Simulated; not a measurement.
Run report: Mo, geometry relaxation

System: Mo (1 atom in the cell).
Method: DFT, PBE, PAW with the program's default frozen-core files, scalar-relativistic, no spin polarisation.

The structure was built on a prototype by a generator; it need not be a known phase. It belongs to a series of runs on one base structure; here: bcc relaxed, PAW files. Figures and captions count atoms from 1; the log counts them from 0 in places.

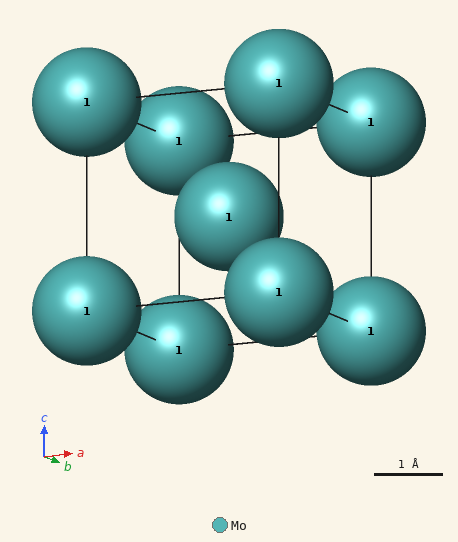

**Figure 1.** The starting structure (spheres-only view of the cell 2 times as large as that of the calculation, set on its symmetry axes, seen at an oblique angle; atoms are numbered from 1 in the order of the input).

## Key numbers

```tsv
quantity	value
outcome	converged
space group (tolerance 0.01 Å)	Im-3m (229)
electrons treated	14
free energy	−4956.0223 eV
Fermi energy	20.883 eV
pressure	0.00 GPa
final volume	15.79 Å³
largest force (length of the vector) at the end	under 0.001 eV/Å
final cell	a = 2.737 Å, b = 2.737 Å, c = 2.737 Å, α = 109.47°, β = 109.47°, γ = 109.47°
hardware	1 thread of Arm Neoverse V1, 24 GiB of memory available, shared host
wall time	7.6 s
peak memory	0.32 GiB
```

## The input
```yaml
crystal:
  lattice:
    - [-1.5813925127, 1.5813925127, 1.5813925127]
    - [1.5813925127, -1.5813925127, 1.5813925127]
    - [1.5813925127, 1.5813925127, -1.5813925127]
  atoms:
    - { symbol: Mo, position: [0.0, 0.0, 0.0] }
kpoints:
  mp_grid: { grid: [18, 18, 18] }
scf:
  occupations: { method: fermi_dirac, width: 0.05 }
hamiltonian:
  xc: pbe
  pseudopotentials: { kind: paw }
output:
  forces: true
  stress: true
relax:
  f_tol: 0.005
  max_steps: 40
  cell: {}
```

Launch command:
```bash
dft run input.yaml --threads 1 --pin off --max-ram 3072MiB --backend cpu --events-out ev --progress --plain --runs-dir out
```

## What the program printed
```
Engine: dft, aarch64-unknown-linux-gnu
Pseudopotentials: kind: paw
Pseudopotential: Mo, paw, valence charge 14, recommended cutoff 420 eV (normal), Mo.paw
Functional definition: PBE
  parameter kappa = 0.804
  parameter beta = 0.06672455060314922
  exchange = pbe_x(kappa = kappa, mu = beta*pi^2/3)
  correlation = pbe_c(beta = beta)
Crystal: 1 atoms, lattice volume = 15.819 Å³
Basis set: ecut = 420 eV, 321 PW (Γ), exchange–correlation on 40×40×40 points (8 copies of the dense FFT grid, shifted against one another)
Bands: 11, of which v1, the nominal top of the filled ones, is band 7 counted from 1 (6 counted from 0)
Symmetry: 48 space group operations
Space group: Im-3m (ITA 229), of the structure as read, at distance tolerance 2.5e-5 Å
k-points: 195 of 5832
Non-local potential: Mo, projectors of the file, l = 0: 3, l = 1: 2, l = 2: 2, l = 3: 1
PAW form: soft (Blöchl's): semilocal exchange-correlation on the pseudo side does not see the compensation charge
PAW one-centre angular grid: Mo, 590 points (default); XC on 64 Gauss nodes
Initial density: superposition of atomic densities (neutral atoms: chi_scale 0, normalization atom), corrected by the library's trained network
Initial wavefunctions: pseudopotential atomic-orbital guess
Functional: x = pbe(κ = 0.804, μ = 0.2195149727645171), c = pbe(β = 0.06672455060314922)
SCF iter   1: F=—  HF=-4956.022316 eV  |F-HF|=—  |Δ(HF+E_count)|=         —  Δρ=2.67e-3  dr2=6.10e-4  ethr=1.77e-3  ⟨swp⟩=5.1  Hψ=12615  notcnv=0
preconditioner: auto → none  [metal: Δε(μ)=0.039 eV  Ē_g=8.230 eV  σ=0.050 eV  W_gap=0.19  n_scr=0 (ndim 8)  ℏωp=22.9 eV  f_vac=0.000  D(μ)=0.57/eV (n_scr^D=0)]
SCF iter   2: F=—  HF=-4956.022262 eV  |F-HF|=—  |Δ(HF+E_count)|=   5.40e-5  Δρ=1.31e-3  dr2=1.06e-4  ethr=4.36e-6  ⟨swp⟩=2.7  Hψ=4971  notcnv=0
SCF iter   3: F=—  HF=-4956.022277 eV  |F-HF|=—  |Δ(HF+E_count)|=   1.46e-5  Δρ=2.99e-4  dr2=9.85e-6  ethr=7.56e-7  ⟨swp⟩=2.0  Hψ=3499  notcnv=0
SCF iter   4: F=—  HF=-4956.022275 eV  |F-HF|=—  |Δ(HF+E_count)|=   1.73e-6  Δρ=5.73e-5  dr2=1.81e-7  ethr=7.04e-8  ⟨swp⟩=2.1  Hψ=2647  notcnv=0
iter 5 did not close the SCF: its close was put off for the readings that it lacked (scf_convergence_deferred on its scf_iter line)
SCF iter   5: F=-4956.022275 eV  HF=-4956.022275 eV  |F-HF|=3.37e-8  |Δ(HF+E_count)|=   7.97e-9  Δρ=2.70e-5  dr2=4.55e-8  ethr=1.29e-9  ⟨swp⟩=2.0  Hψ=3505  notcnv=0
SCF iter   6: F=-4956.022275 eV  HF=-4956.022275 eV  |F-HF|=3.75e-9  |Δ(HF+E_count)|=   1.69e-8  Δρ=9.81e-6  dr2=5.30e-9  ethr=3.25e-10  ⟨swp⟩=2.0  Hψ=7309  notcnv=0
SCF 1 converged in 6 iterations: F = -4956.022275 eV  dr2 = 5.30e-9
  greatest PAW one-centre occupation: 0.998 electrons in one spin orbital (limit 2), on the Mo atom at site 0 (counted from 0), in its partial waves of l = 0
relax step   1: F+E_penalty+E_count = -4956.02227483 eV  Δ(F+E_penalty+E_count) = +0.000e0 eV  max|allowed force component| = 0.000e0 eV/Å  Δτ_max = 0.0000 Å  P = -0.550 GPa  Ω = 15.819 Å³  (6 SCF iters, dr2 threshold 1.00e-7 eV, accepted)
Crystal: 1 atoms, lattice volume = 15.717 Å³
Initial density: handed on by an earlier stage of this run
Initial wavefunctions: those handed on with the density
iter 1 solved again at ethr=7.26e-8 eV; its pass at ethr=3.10e-3 eV (dr2=1.02e-5 eV) is discarded
SCF iter   1: F=—  HF=-4956.022119 eV  |F-HF|=—  |Δ(HF+E_count)|=         —  Δρ=3.71e-4  dr2=8.01e-6  ethr=7.26e-8  ⟨swp⟩=2.2  Hψ=15129  notcnv=0
preconditioner: auto → none  [metal: Δε(μ)=0.023 eV  Ē_g=8.283 eV  σ=0.050 eV  W_gap=0.12  n_scr=0 (ndim 8)  ℏωp=22.9 eV  f_vac=0.000  D(μ)=0.56/eV (n_scr^D=0)]
SCF iter   2: F=—  HF=-4956.022122 eV  |F-HF|=—  |Δ(HF+E_count)|=   3.00e-6  Δρ=1.92e-4  dr2=1.88e-6  ethr=5.72e-8  ⟨swp⟩=1.0  Hψ=2145  notcnv=0
SCF iter   3: F=—  HF=-4956.022123 eV  |F-HF|=—  |Δ(HF+E_count)|=   1.28e-6  Δρ=3.04e-5  dr2=1.40e-7  ethr=1.34e-8  ⟨swp⟩=2.0  Hψ=3323  notcnv=0
SCF iter   4: F=-4956.022123 eV  HF=-4956.022123 eV  |F-HF|=5.88e-10  |Δ(HF+E_count)|=   5.46e-8  Δρ=6.12e-6  dr2=2.00e-9  ethr=7.14e-10  ⟨swp⟩=4.0  Hψ=6704  notcnv=0
SCF 2 converged in 4 iterations: F = -4956.022123 eV  dr2 = 2.00e-9
relax step   2: F+E_penalty+E_count = -4956.02212314 eV  Δ(F+E_penalty+E_count) = +1.517e-4 eV  max|allowed force component| = 0.000e0 eV/Å  Δτ_max = 0.0000 Å  P = +1.132 GPa  Ω = 15.717 Å³  energy of the carried Pulay correction = +2.977e-5 eV  (4 SCF iters, dr2 threshold 1.00e-7 eV, rejected (line search))
Crystal: 1 atoms, lattice volume = 15.786 Å³
iter 1 solved again at ethr=3.21e-8 eV; its pass at ethr=3.10e-3 eV (dr2=4.50e-6 eV) is discarded
SCF iter   1: F=—  HF=-4956.022341 eV  |F-HF|=—  |Δ(HF+E_count)|=         —  Δρ=2.47e-4  dr2=3.57e-6  ethr=3.21e-8  ⟨swp⟩=2.2  Hψ=15149  notcnv=0
preconditioner: auto → none  [metal: Δε(μ)=0.029 eV  Ē_g=8.246 eV  σ=0.050 eV  W_gap=0.14  n_scr=0 (ndim 8)  ℏωp=22.9 eV  f_vac=0.000  D(μ)=0.57/eV (n_scr^D=0)]
SCF iter   2: F=—  HF=-4956.022343 eV  |F-HF|=—  |Δ(HF+E_count)|=   1.98e-6  Δρ=1.27e-4  dr2=8.37e-7  ethr=2.55e-8  ⟨swp⟩=1.0  Hψ=2145  notcnv=0
SCF iter   3: F=—  HF=-4956.022342 eV  |F-HF|=—  |Δ(HF+E_count)|=   9.77e-8  Δρ=2.02e-5  dr2=6.23e-8  ethr=5.98e-9  ⟨swp⟩=2.0  Hψ=3323  notcnv=0
SCF iter   4: F=—  HF=-4956.022342 eV  |F-HF|=—  |Δ(HF+E_count)|=   2.43e-8  Δρ=4.12e-6  dr2=8.89e-10  ethr=4.45e-10  ⟨swp⟩=2.2  Hψ=3206  notcnv=0
SCF iter   5: F=—  HF=-4956.022342 eV  |F-HF|=—  |Δ(HF+E_count)|=  4.91e-11  Δρ=1.23e-6  dr2=1.83e-10  ethr=6.35e-12  ⟨swp⟩=2.0  Hψ=3514  notcnv=0
SCF iter   6: F=-4956.022342 eV  HF=-4956.022342 eV  |F-HF|=2.73e-12  |Δ(HF+E_count)|=  7.73e-11  Δρ=2.21e-7  dr2=5.72e-12  ethr=1.00e-12  ⟨swp⟩=3.3  Hψ=9095  notcnv=0
SCF 3 converged in 6 iterations: F = -4956.022342 eV  dr2 = 5.72e-12
relax step   3: F+E_penalty+E_count = -4956.02234245 eV  Δ(F+E_penalty+E_count) = -6.762e-5 eV  max|allowed force component| = 0.000e0 eV/Å  Δτ_max = 0.0000 Å  P = -0.004 GPa  Ω = 15.786 Å³  energy of the carried Pulay correction = +9.762e-6 eV  (6 SCF iters, accepted)
Initial wavefunctions: pseudopotential atomic-orbital guess (no wavefunctions were taken with the density)
iter 1 solved again at ethr=2.33e-8 eV; its pass at ethr=3.10e-3 eV (dr2=3.26e-6 eV) is discarded
SCF iter   1: F=—  HF=-4956.022330 eV  |F-HF|=—  |Δ(HF+E_count)|=         —  Δρ=6.28e-6  dr2=8.35e-10  ethr=2.33e-8  ⟨swp⟩=3.2  Hψ=19032  notcnv=0
SCF iter   2: F=—  HF=-4956.022330 eV  |F-HF|=—  |Δ(HF+E_count)|=   5.21e-7  Δρ=3.20e-6  dr2=2.10e-10  ethr=5.97e-12  ⟨swp⟩=2.2  Hψ=3530  notcnv=0
SCF iter   3: F=-4956.022330 eV  HF=-4956.022330 eV  |F-HF|=0.00e0  |Δ(HF+E_count)|=  1.38e-10  Δρ=2.53e-7  dr2=2.97e-12  ethr=1.00e-12  ⟨swp⟩=3.7  Hψ=9405  notcnv=0
SCF 4 converged in 3 iterations: F = -4956.022330 eV  dr2 = 2.97e-12
relax step   4: F+E_penalty+E_count = -4956.02232954 eV  Δ(F+E_penalty+E_count) = +1.291e-5 eV  max|allowed force component| = 0.000e0 eV/Å  Δτ_max = 0.0000 Å  P = -0.003 GPa  Ω = 15.786 Å³  stress off target by 3.08e-3 GPa  SCF on the basis re-selected at this cell (its energy is not comparable with the rows above)  (3 SCF iters)
```

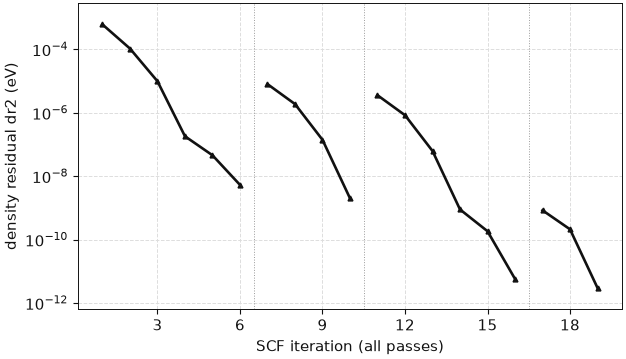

**Figure 2.** Convergence of the self-consistent field: density residual dr2 against the SCF iteration. The dotted lines part the SCF passes of the relaxation: geometry steps, rejected trials and re-solves on a re-selected basis. The passes take 6, 4, 6 and 3 iterations.

```
basis re-selected at this cell: Δ(F+E_penalty+E_count) = +1.291e-5 eV, ΔP = +0.001 GPa vs the last step (what re-selecting the basis moved, of the pressure what is left beyond the Pulay correction that the steps carried, after the strain that the cell walked since its last selection, with what the two solves' SCF thresholds leave and, on support functions, any second-order correction that the steps lacked; it is no measure of the basis error at this ecutwfc). This SCF's stress stands 3.08e-3 GPa from its target on what of the cell is left free (relax.cell.stress_tol is 5.00e-2 GPa) and its largest allowed force component is 0.00e0 eV/Å (relax.f_tol is 5.00e-3 eV/Å): within both
SCF converged after 3 iterations
Free energy (F): -4956.022330 eV
Harris-Foulkes:  -4956.022330 eV  (|F-HF|=0.00e0)
Internal energy: -4956.017462 eV  (E = F + TS)
E sigma→0 (E₀):  -4956.019896 eV
Entropy (-TS):   -0.004867 eV (-4.867 meV/atom)
Fermi energy:    20.883139 eV
--- Per-component energies (eV) ---
  E_band       = -58.068323
  E_kinetic    = 440.618938
  E_local      = -790.854370  (includes V_loc(G=0)·N_el)
  E_nonlocal   = 142.546471
  E_hartree    = 261.230093
  E_xc         = -183.491259
  E_vxc        = -229.012073  (∫ρ·V_xc dr)
  E_paw        = -3201.176124  (= ΣΔE_a)
  E_vpaw       = -143.827528  (= ΣTr[D̂ρ^β])
  E_aug_tail   = 0.000042  (compensation charges beyond the density's cutoff)
  E_ewald      = -1624.891253
  E_smearing   = -0.004867  (= −TS)
  E_closure    = 0.000000  (closes the sum)
  Σ components = -4956.022330   (vs F -4956.022330, Δ=0.00e0)
--- Forces (eV/Å), atoms counted from 1 ---
  atom   1  Mo    -0.00000000     0.00000000     0.00000000
  max |Σ_I F_I| component: 7.19e-33 eV/Å
--- Stress (GPa, compression-positive) ---
       -0.003084       0.000000       0.000000
       -0.000000      -0.003084      -0.000000
        0.000000       0.000000      -0.003084
  P = ⅓ Tr σ = -0.0031 GPa (-0.031 kbar)
--- Relaxed structure (3 steps of the walk, 2 accepted, 1 SCFs on fresh bases) ---
  F+E_penalty+E_count = -4956.02232954 eV   max|allowed force component| = 0.000e0 eV/Å   (the final SCF, on the basis selected at the relaxed cell)
  cell:  # Å, volume = 15.7856 Å³
    - [-1.5802780017982572, 1.5802780017982572, 1.5802780017982572]
    - [1.5802780017982572, -1.5802780017982572, 1.5802780017982572]
    - [1.5802780017982572, 1.5802780017982572, -1.5802780017982572]
  atoms:
    - { symbol: Mo, position: [0.0, 0.0, 0.0] }
```

## Trajectory as extended XYZ (Å, eV, eV/Å), 4 frames, from step=1 to step=4
```
1
Lattice="-1.5814 1.5814 1.5814 1.5814 -1.5814 1.5814 1.5814 1.5814 -1.5814" Properties=species:S:1:pos:R:3:forces:R:3 step=1 energy=-4956.02228 pressure_GPa=-0.55
Mo    0.0000    0.0000    0.0000    0.0000   0.0000   0.0000
1
Lattice="-1.5780 1.5780 1.5780 1.5780 -1.5780 1.5780 1.5780 1.5780 -1.5780" Properties=species:S:1:pos:R:3:forces:R:3 step=2 energy=-4956.02212 pressure_GPa=1.13 accepted=F
Mo    0.0000    0.0000    0.0000    0.0000   0.0000   0.0000
1
Lattice="-1.5803 1.5803 1.5803 1.5803 -1.5803 1.5803 1.5803 1.5803 -1.5803" Properties=species:S:1:pos:R:3:forces:R:3 step=3 energy=-4956.02234 pressure_GPa=-0.00
Mo    0.0000    0.0000    0.0000    0.0000   0.0000   0.0000
1
Lattice="-1.5803 1.5803 1.5803 1.5803 -1.5803 1.5803 1.5803 1.5803 -1.5803" Properties=species:S:1:pos:R:3:forces:R:3 step=4 energy=-4956.02233 pressure_GPa=-0.00
Mo    0.0000    0.0000    0.0000    0.0000   0.0000   0.0000
```
